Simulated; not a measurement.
**MgO$_{5}$: density, localisation and related maps**

```yaml
crystal:
  lattice:
    - [4.24914, 0.00000, 0.00000]
    - [-2.12457, 3.67986, 0.00000]
    - [0.00000, 0.00000, 3.68478]
  atoms:
    - { symbol: Mg, position: [0.00000, 0.00000, 0.50000] }
    - { symbol: O, position: [0.33333, 0.66667, 0.50000] }
    - { symbol: O, position: [0.66667, 0.33333, 0.50000] }
    - { symbol: O, position: [0.00000, 0.00000, 0.00000] }
    - { symbol: O, position: [0.33333, 0.66667, 0.00000] }
    - { symbol: O, position: [0.66667, 0.33333, 0.00000] }
```

Space group P6/mmm; a structure generated by program, which may or may not match a known phase; spin-polarised.

Computed with DFT PBE, scalar-relativistic, plane waves, PAW.

Core electrons are frozen (PAW), and the valence fields are smoothed inside the atomic spheres.

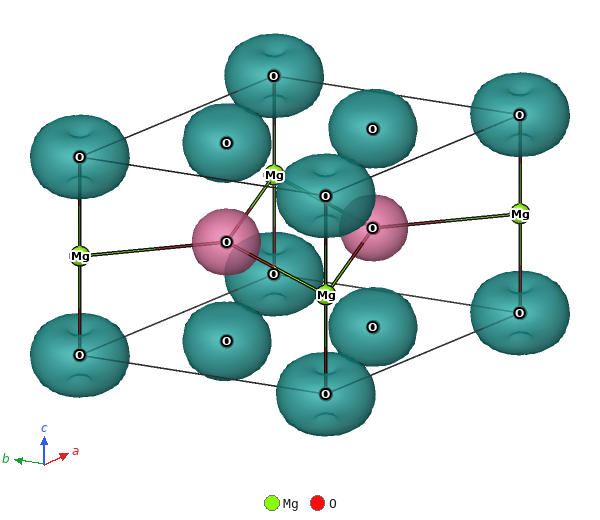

Figure 1. Isosurfaces of the spin density (up minus down) at +0.15 (teal) and −0.15 e/Å³ (pink), seen at an oblique angle. Sticks mark near contacts.

Where is the spin, and how is it ordered?

Answer. The largest spin moments sit on O: +0.9 μB, +0.7 μB (×2) and −0.3 μB (×2) in one cell of 6 atoms: ferrimagnetic (opposed moments on unlike sites) in this solution. The cell of the calculation (6 atoms) carries 1.9 μB of net spin moment.

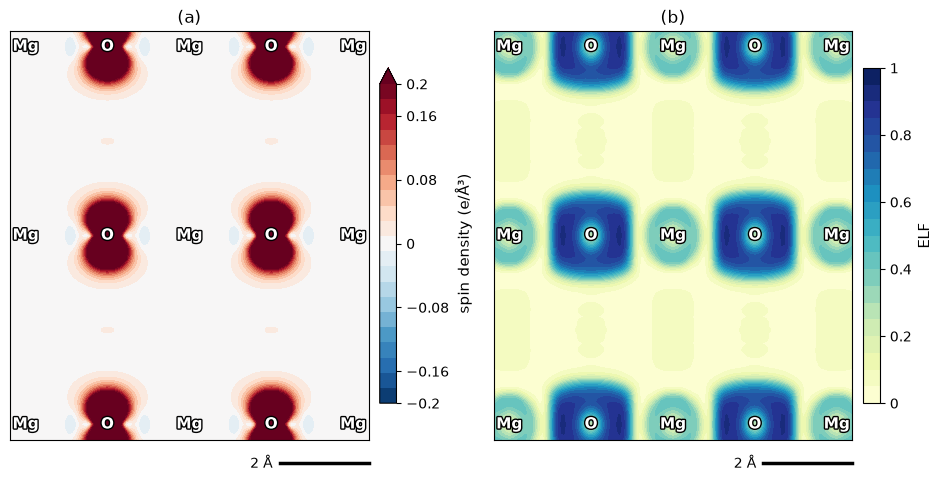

Figure 2. (a) spin density; (b) electron localisation function on the (11̄0) plane of the conventional cell.

What does the map show?

Answer.
- The section cuts through Mg and O sites.
- Mg–O (1.84 Å): the ELF peaks at about 0.90 in the valence shell of O, 0.6 Å from its nucleus, and is about 0.40 at the midpoint.

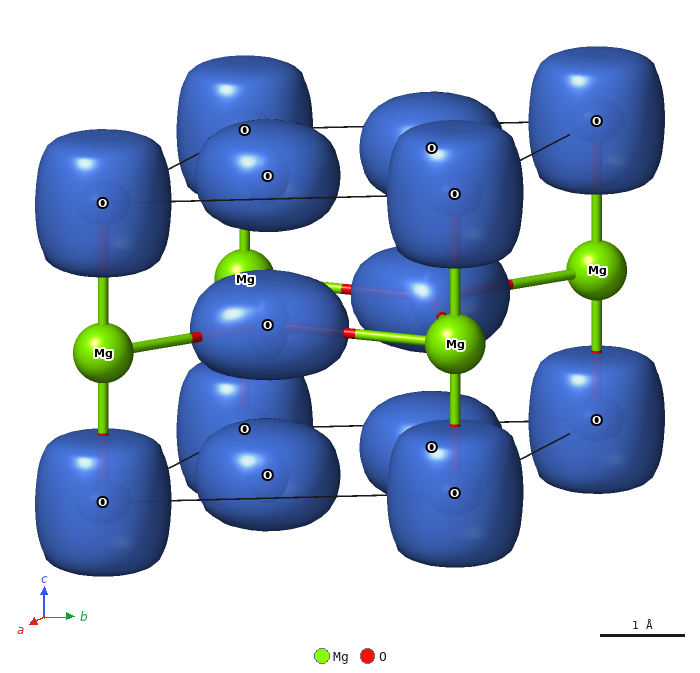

Figure 3. Isosurface of the ELF at 0.65 (blue), seen slightly off an axis. Core shells and regions of very low density are left out. Sticks mark near contacts.

Where are the electrons localised?

Answer. At this value the surface marks out five regions wrapped around O (the valence shell of each), counted in one cell of 6 atoms. Any copies at cell faces, edges or corners count once.

Does the calculation make it a metal, or give it a gap?

Answer. It is gapless in this calculation (a metal or semimetal).

Cost: the PBE cell relaxation behind this (6 atoms in its input) needed 68 s (wall time) on one thread of Arm Neoverse V2, with a peak memory of 0.51 GiB. Launch command: `dft run input.yaml --threads 1 --pin off --max-ram 2560MiB --backend cpu --events-out ev --progress --plain --runs-dir out`. The host was shared with other jobs. The program was a development build.
